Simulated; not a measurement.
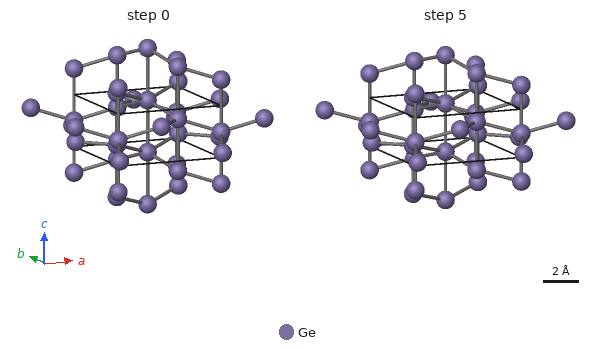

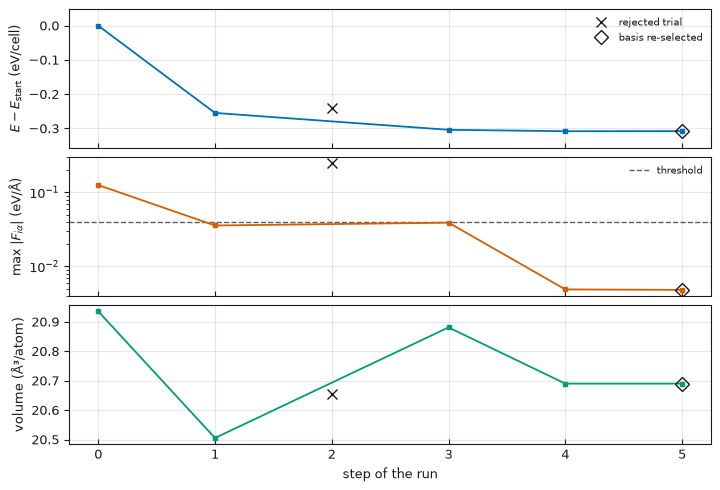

First and last geometry of a relaxation of crystalline Ge (a generated structure, set up in P-4n2) (coarse preliminary run), with the history of the run. A ball-and-stick model of the cell of the calculation, seen slightly off an axis.

The calculation used DFT PBE, scalar-relativistic, plane waves, PAW. Settings: plane-wave cutoff 420 eV; k-point mesh 4 × 4 × 6; occupations gaussian; smearing width 0.1 eV; no spin polarisation; cell and atoms relaxed; force threshold 0.04 eV/Å; at most 70 steps.

What do the curves and the structures tell?

It converged. After 3 accepted moves (5 points after the start) the energy has fallen by 0.308 eV per cell of the calculation. Largest force component: 0.13 eV/Å at the start, 0.0048 eV/Å at the end. The pressure goes from 0.17 to −0.15 GPa. The line search rejected the trial step at point 2 of the run, counted from 0. At 1 point the geometry stayed and the basis and grid were re-selected for the new cell (energy shift of 0.2 meV per cell of the calculation at most each time). The largest moves relative to the cell, 0.042 Å, are those of Ge atoms. The volume changes by −1.2 %, with a = b 6.425 → 6.633 Å (+3.2 %), c 3.043 → 2.822 Å (−7.3 %). Among the contacts that change: Ge–Ge 3.043 → 2.822 Å, Ge–Ge 2.595 → 2.673 Å. Among the angles between lasting bonds that change: Ge–Ge–Ge 145.9° → 149.4°, Ge–Ge–Ge 134.8° → 132.7°. The space group stays P-4n2 (No. 118).

Time and hardware: the PBE cell relaxation behind this (6 atoms in its input) took 1.9 min (wall time) on one thread of Arm Neoverse V1, with a peak memory of 0.4 GiB. Command: `dft run input.yaml --threads 1 --pin off --max-ram 2560MiB --backend cpu --events-out ev --progress --plain --runs-dir out`. The host was shared, and the program was a development build.
